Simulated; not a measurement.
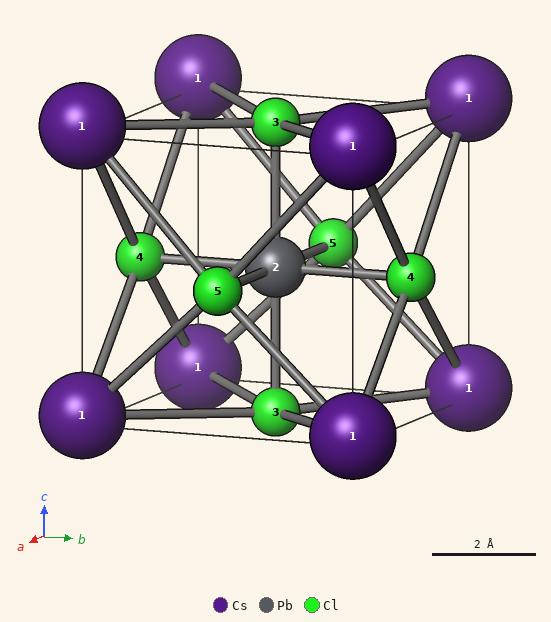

Figure 1. The structure as given in the input (ball-and-stick view of the cell of the calculation, set on other vectors, seen slightly off an axis; atoms are numbered from 1 in the order of the input). An atom can appear more than once, as a periodic image.

# Run report: CsPbCl₃, single-point calculation

The run: single-point calculation of CsPbCl₃ (P4mm, 5 atoms in the cell). Method and program: DFT PBE, scalar-relativistic, plane waves, PAW, no spin polarisation.

It belongs to a series of runs on one base structure; here: atom 1 (Cs) moved 0.2 A along x. Figures and captions count atoms from 1; the log counts them from 0 in places.

Log
```
Engine: dft, aarch64-unknown-linux-gnu
Pseudopotentials: kind: paw
Pseudopotential: Cs, paw, valence charge 9, recommended cutoff 420 eV (normal), Cs.paw
Pseudopotential: Pb, paw, valence charge 14, recommended cutoff 420 eV (normal), Pb.paw
Pseudopotential: Cl, paw, valence charge 7, recommended cutoff 420 eV (normal), Cl.paw
Functional definition: PBE
  parameter kappa = 0.804
  parameter beta = 0.06672455060314922
  exchange = pbe_x(kappa = kappa, mu = beta*pi^2/3)
  correlation = pbe_c(beta = beta)
Crystal: 5 atoms, lattice volume = 188.692 Å³
Basis set: ecut = 420 eV, 3743 PW (Γ), exchange–correlation on 80×80×80 points (8 copies of the dense FFT grid, shifted against one another)
Bands: 27, of which v1, the nominal top of the filled ones, is band 22 counted from 1 (21 counted from 0)
Symmetry: 8 space group operations
Space group: P4mm (ITA 99), of the structure as read, at distance tolerance 5.7e-5 Å
k-points: 40 of 216 (time reversal used)
Non-local potential: Cs, projectors of the file, l = 0: 3, l = 1: 2, l = 2: 2, l = 3: 2
Non-local potential: Pb, projectors of the file, l = 0: 2, l = 1: 2, l = 2: 2, l = 3: 2
Non-local potential: Cl, projectors of the file, l = 0: 2, l = 1: 2, l = 2: 2
PAW form: soft (Blöchl's): semilocal exchange-correlation on the pseudo side does not see the compensation charge
PAW one-centre angular grid: Cs, 194 points (default); XC on 64 Gauss nodes
PAW one-centre angular grid: Pb, 590 points (default); XC on 64 Gauss nodes
PAW one-centre angular grid: Cl, 110 points (default); XC on 64 Gauss nodes
Initial density: superposition of atomic densities (neutral atoms: chi_scale 0, normalization atom), corrected by the library's trained network
Initial wavefunctions: pseudopotential atomic-orbital guess
Functional: x = pbe(κ = 0.804, μ = 0.2195149727645171), c = pbe(β = 0.06672455060314922)
SCF iter   1: F=—  HF=-20823.340459 eV  |F-HF|=—  |Δ(HF+E_count)|=         —  Δρ=5.35e-4  dr2=3.89e-4  ethr=1.77e-3  ⟨swp⟩=7.7  Hψ=5598  notcnv=0
preconditioner: auto → Resta (q_TF=auto, 2.140 Å⁻¹)  ε∞=2.8  [insulator: Δε(μ)=2.217 eV  Ē_g=13.036 eV  σ=0.050 eV  W_gap=1.00  n_scr=26 (ndim 8)  ℏωp=17.5 eV  f_vac=0.088  D(μ)=0.00/eV (n_scr^D=0)  ε∞_Penn≈2.8]
SCF iter   2: F=—  HF=-20823.339556 eV  |F-HF|=—  |Δ(HF+E_count)|=   9.04e-4  Δρ=2.02e-4  dr2=5.36e-5  ethr=8.84e-7  ⟨swp⟩=3.0  Hψ=2622  notcnv=0  defer=12
SCF iter   3: F=—  HF=-20823.339617 eV  |F-HF|=—  |Δ(HF+E_count)|=   6.13e-5  Δρ=9.83e-5  dr2=1.04e-5  ethr=1.22e-7  ⟨swp⟩=2.0  Hψ=1875  notcnv=0  defer=12
SCF iter   4: F=—  HF=-20823.339648 eV  |F-HF|=—  |Δ(HF+E_count)|=   3.12e-5  Δρ=2.38e-5  dr2=1.10e-6  ethr=2.36e-8  ⟨swp⟩=2.6  Hψ=1804  notcnv=0  defer=12
SCF iter   5: F=—  HF=-20823.339651 eV  |F-HF|=—  |Δ(HF+E_count)|=   2.76e-6  Δρ=6.25e-6  dr2=1.16e-7  ethr=2.49e-9  ⟨swp⟩=2.0  Hψ=1638  notcnv=0  defer=12
SCF iter   6: F=-20823.339651 eV  HF=-20823.339651 eV  |F-HF|=4.61e-9  |Δ(HF+E_count)|=   1.24e-7  Δρ=1.15e-6  dr2=3.22e-9  ethr=2.27e-10  ⟨swp⟩=13.9  Hψ=8454  notcnv=0
SCF 1 converged in 6 iterations: F = -20823.339651 eV  dr2 = 3.22e-9
  greatest PAW one-centre occupation: 0.983 electrons in one spin orbital (limit 2), on the Pb atom at site 1 (counted from 0), in its partial waves of l = 2
SCF converged after 6 iterations
Free energy (F): -20823.339651 eV
Harris-Foulkes:  -20823.339651 eV  (|F-HF|=4.61e-9)
Internal energy: -20823.339651 eV  (E = F + TS)
E sigma→0 (E₀):  -20823.339651 eV
Fermi energy:    4.212205 eV
--- Per-component energies (eV) ---
  E_band       = -259.618528
  E_kinetic    = 910.627230
  E_local      = -2752.969088  (includes V_loc(G=0)·N_el)
  E_nonlocal   = 465.526268
  E_hartree    = 1041.366552
  E_xc         = -717.293321
  E_vxc        = -625.510522  (∫ρ·V_xc dr)
  E_paw        = -17446.634535  (= ΣΔE_a)
  E_vpaw       = -340.024936  (= ΣTr[D̂ρ^β])
  E_aug_tail   = 0.000322  (compensation charges beyond the density's cutoff)
  E_ewald      = -2323.963080
  E_smearing   = -0.000000  (= −TS)
  E_closure    = 0.000000  (closes the sum)
  Σ components = -20823.339651   (vs F -20823.339651, Δ=0.00e0)
--- Forces (eV/Å), atoms counted from 1 ---
  atom   1  Cs    -0.01864802     0.00000000     0.00000000
  atom   2  Pb     0.04587957     0.00000000     0.00000000
  atom   3  Cl     0.01942771    -0.00000000     0.00000000
  atom   4  Cl    -0.02332018    -0.00000000     0.00000000
  atom   5  Cl    -0.02332018    -0.00000000     0.00000000
  max |Σ_I F_I| component: 1.89e-5 eV/Å
--- Stress (GPa, compression-positive) ---
        0.032388       0.000000       0.000000
        0.000000       0.029304       0.000000
        0.000000       0.000000       0.029304
  P = ⅓ Tr σ = 0.0303 GPa (0.303 kbar)
--- Band table (eV; the first three rows and the last of 40) ---
  k-point 0: bands = ["-17.9004", "-13.4089", "-13.4074", "-13.2503", "-13.2494", "-13.2494", "-11.4289", "-10.7545", "-10.7459", "-4.6912", "-4.6912", "-4.6897", "-3.3393", "-0.9150", "-0.9150", "-0.9086", "0.9834", "0.9867", "0.9867", "1.0637", "1.0678", "1.0678", "6.7895", "7.8737", "7.8820", "8.7290", "8.7653"]
  k-point 1: bands = ["-17.9000", "-13.4078", "-13.3912", "-13.2505", "-13.2497", "-13.2494", "-11.4008", "-10.8106", "-10.7474", "-4.6898", "-4.6877", "-4.6866", "-3.6015", "-0.8974", "-0.8900", "-0.4270", "0.9592", "0.9629", "0.9655", "1.0429", "1.0475", "1.0656", "7.0167", "8.0135", "8.0468", "8.5058", "8.6590"]
  k-point 2: bands = ["-17.8993", "-13.4077", "-13.3558", "-13.2510", "-13.2502", "-13.2494", "-11.3161", "-10.9561", "-10.7467", "-4.6866", "-4.6805", "-4.6805", "-3.9720", "-0.8608", "-0.8514", "0.3102", "0.9023", "0.9120", "0.9303", "1.0030", "1.0097", "1.2804", "6.9225", "7.7910", "8.4240", "8.4856", "8.5449"]
  k-point 39: bands = ["-17.8966", "-13.2950", "-13.2939", "-13.2522", "-13.2514", "-13.2514", "-11.0792", "-11.0792", "-11.0650", "-5.3396", "-4.7335", "-4.7296", "-4.7296", "0.4535", "0.4612", "0.4612", "0.7972", "0.8047", "1.3527", "1.3652", "1.3652", "3.1073", "5.3181", "5.3186", "5.3186", "8.5375", "9.0125"]
```

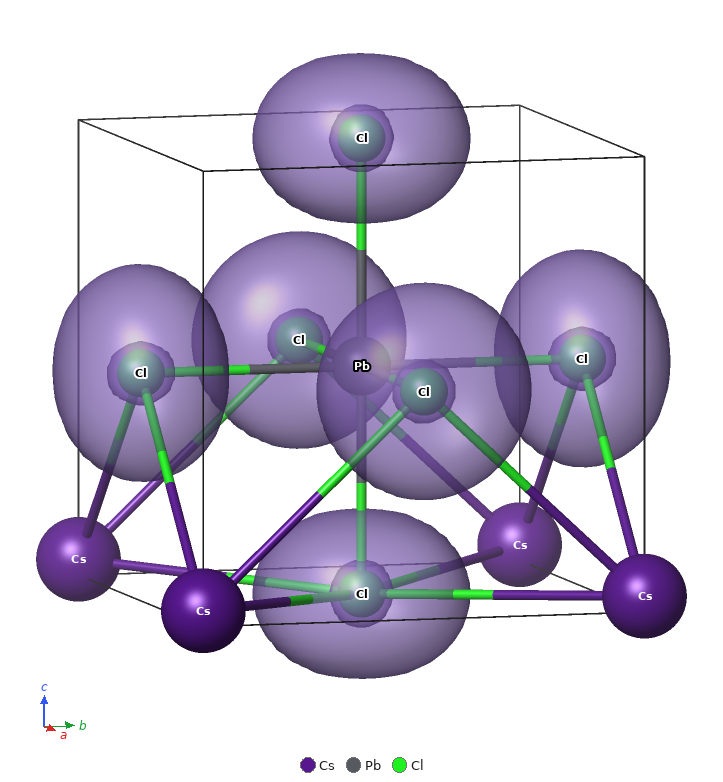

Figure 2. Isosurface of the electron localisation function at 0.7 (purple), seen slightly off an axis. Core shells and regions of very low density are left out. Sticks mark near contacts. The outline is the cell set on symmetry axes. Along the contacts the grid gives the following. Pb–Cl (2.87 Å): the ELF peaks at about 0.85 in the valence shell of Cl, 0.8 Å from its nucleus, and drops to about 0.20 between the two atoms. The plotted fields are those of the smooth pseudo-waves, so they aren't physical inside the PAW spheres.

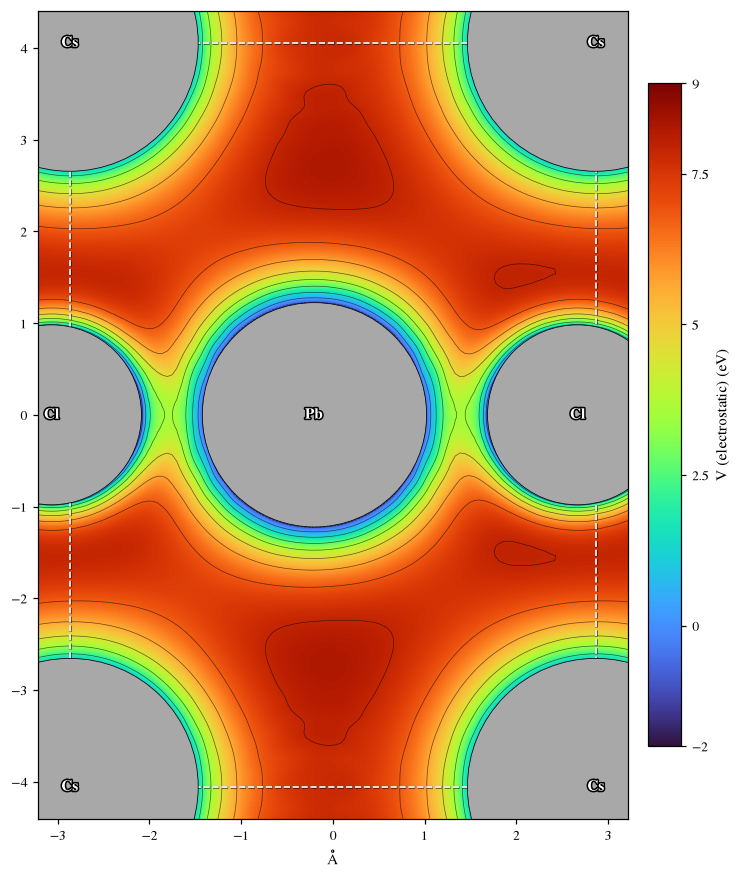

Figure 3. Electrostatic potential (local pseudopotential plus Hartree) felt by an electron on the (110) plane of the conventional cell. Grey discs, where drawn, cover atomic cores. Outside the cores the potential energy rises away from the atoms and is highest about 2.2 Å from the nearest atoms; outside the discs it spans about 9 eV, and its zero is arbitrary.

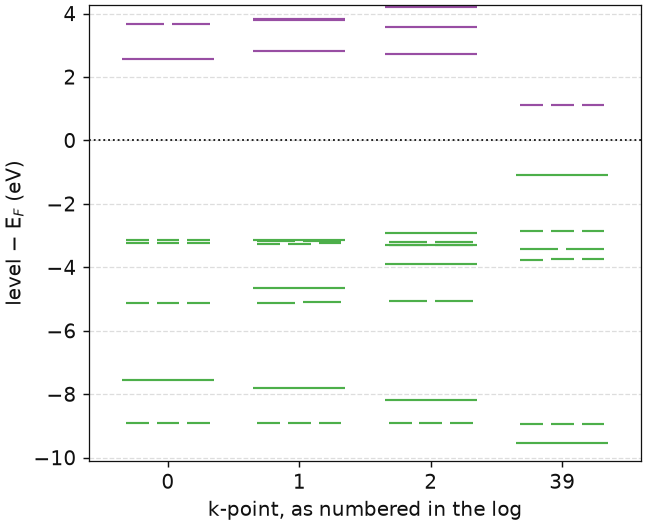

Figure 4. Kohn–Sham levels near the Fermi level (dotted) at the few k-points that the log prints; levels within 0.02 eV of each other stand side by side. Among these points the highest filled and lowest empty levels are 2.21 eV apart, which is the gap on the mesh.

This output came from the following input.

Input
```yaml
crystal:
  lattice:
    - [5.7356751395, 0.0, 0.0]
    - [0.0, 5.7356751395, 0.0]
    - [0.0, 0.0, 5.7356751395]
  atoms:
    - { symbol: Cs, position: [0.0348694783, 0.0, 0.0] }
    - { symbol: Pb, position: [0.5, 0.5, 0.5] }
    - { symbol: Cl, position: [0.0, 0.5, 0.5] }
    - { symbol: Cl, position: [0.5, 0.5, 0.0] }
    - { symbol: Cl, position: [0.5, 0.0, 0.5] }
basis:
  ecutwfc: 420
  ecutrho_ratio: 4
kpoints:
  mp_grid: { grid: [6, 6, 6] }
hamiltonian:
  xc: pbe
scf:
  occupations: { method: gaussian, width: 0.05 }
output:
  forces: true
  stress: true
  eigenvalues: true
  write_density: true
  write_potential: true
  elf: true
  volumetric_format: npy
```

Command:
```bash
dft run input.yaml --threads 4 --pin off --max-ram 7168MiB --backend cpu --events-out ev --progress --plain --runs-dir out
```

Results in brief

```tsv
quantity	value
outcome	converged
space group (tolerance 0.01 Å)	P4mm (99)
electrons treated	44
free energy	−20823.3397 eV
Fermi energy	4.212 eV
gap on the k-point mesh	2.21 eV
pressure	0.03 GPa
largest force (length of the vector)	0.046 eV/Å
hardware	4 threads of Arm Neoverse V2, 24 GiB of memory available, shared host
wall time	6.3 s (CPU time 24 s)
peak memory	0.54 GiB
```

Spin–orbit coupling is left out, which matters for Pb.
